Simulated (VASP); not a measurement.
CdSe (2 atoms in the cell), run with VASP.

INCAR
```
ENCUT = 520.000000
SIGMA = 0.020000
EDIFF = 1.00e-07
GGA = PE
PREC = Accurate
IBRION = -1
ISIF = 2
ISMEAR = -1
NBANDS = 16
NSW = 0
LASPH = .TRUE.
LCHARG = .FALSE.
LWAVE = .FALSE.
LREAL = .FALSE.
NELM = 82
NELECT = 24
```

KPOINTS
```
KPOINTS created by Atomic Simulation Environment
0
Gamma
8 8 8
0 0 0
```

POSCAR
```
Cd Se
 1.0000000000000000
     0.0381280449000000    3.0752312006000002    3.0752312006000002
     3.0752312006000002    0.0381280449000000    3.0752312006000002
     3.0752312006000002    3.0752312006000002    0.0381280449000000
 Cd  Se
   1   1
Cartesian
  0.0083884745122226  0.0083884745122226  0.0083884745122226
  1.5387591370127776  1.5387591370127776  1.5387591370127771
```

Q: Will this run converge, and how?

A: The run converged; it took 16 steps. The energy change comes down, with one marked jump up, by about 5 orders of magnitude, at step 6. The jump at step 6 comes where the charge density, held fixed for the first 5 steps, starts to be updated. The input holds a fault (wrong number of electrons). The SCF closed all the same, which doesn't make the results meaningful for the real system.

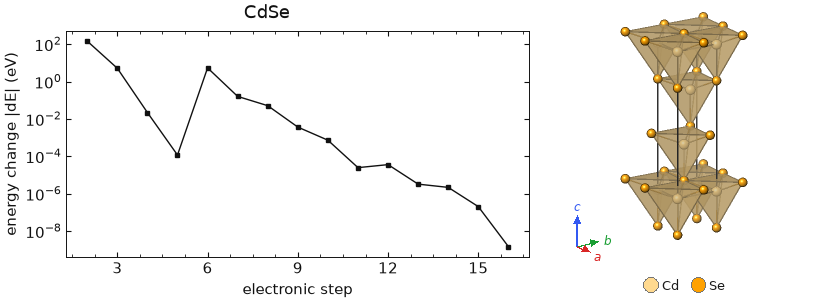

Beside the plot: the structure in its conventional cell.

Electronic steps of a calculation: energy change |dE|.

The VASP run behind this (2 atoms in its input) needed 40 s on one MPI rank of Intel Xeon Platinum 8488C. The command was `mpirun -np 1 vasp_std`. The host was shared with other jobs, which can slow a run.
